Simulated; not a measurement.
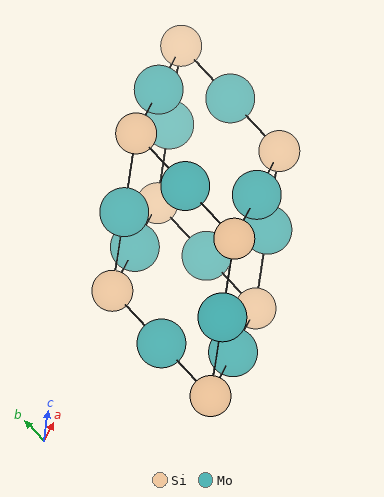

We look at a spheres-only model of the crystal from a general direction. Atoms at the boundary of the simulation cell (the box) are drawn once for each face, edge or corner they touch.

Here is the input:
```yaml
crystal:
  lattice:
    - [2.5242519279, 1.4573775301, 4.3049044981]
    - [-2.5242519279, 1.4573775301, 4.3049044981]
    - [0.0, -2.9147550602, 4.3049044982]
  atoms:
    - { symbol: Si, position: [0.0, 0.0, 0.0] }
    - { symbol: Mo, position: [0.0, 0.0, 0.5] }
    - { symbol: Mo, position: [0.5, 0.0, 0.0] }
    - { symbol: Mo, position: [0.0, 0.5, 0.0] }
basis:
  ecutwfc: 420
kpoints:
  mp_grid: { grid: [12, 12, 12] }
  band_path:
    path:
      - [[0.0, 0.0, 0.0], [0.5, 0.5, 0.5], [0.75692762, 0.24307238, 0.5]]
      - [[0.5, -0.24307238, 0.24307238], [0.5, 0.0, 0.0], [0.0, 0.0, 0.0], [0.37153619, -0.37153619, 0.0]]
      - [[0.62846381, 0.0, 0.37153619], [0.5, 0.0, 0.5], [0.0, 0.0, 0.0]]
    npoints: 14
hamiltonian:
  xc: pbe
scf:
  occupations: { method: gaussian, width: 0.1 }
  n_extra_bands: 10
output:
  forces: true
  stress: true
  eigenvalues: true
  populations: true
  dos: { projected: true, de: 0.02, nscf_kmesh: { grid: [15, 15, 15] } }
  bader: true
```
Run as:
```sh
dft run input.yaml --threads 1 --pin off --max-ram 2560MiB --backend cpu --events-out ev --progress --plain --runs-dir out
```

The calculation used DFT PBE, scalar-relativistic, plane waves, PAW, with a 420 eV plane-wave basis, the zone sampled with 12×12×12 points, Gaussian smearing of 0.1 eV, no spin polarisation.

How large a gap does the method give, if there is one?

Answer. No gap: in this calculation bands cross the Fermi level.

State the hydrostatic pressure.

Answer. The computed pressure is 0.0 GPa, close to zero.

Starting structure: a random cell made by a generator, so it need not be a real form of the compound. Earlier steps of the study, as a rule a relaxation of our own, may have changed the cell and positions, so they can lie some per cent off the listed ones. It was run through an electronic-structure code as a DFT input.

The PBE single point behind this (4 atoms in its input) needed 1.7 min of wall time on one thread of Arm Neoverse V1, with a peak memory of 0.88 GiB. The host was shared with other jobs. The program was a development build.
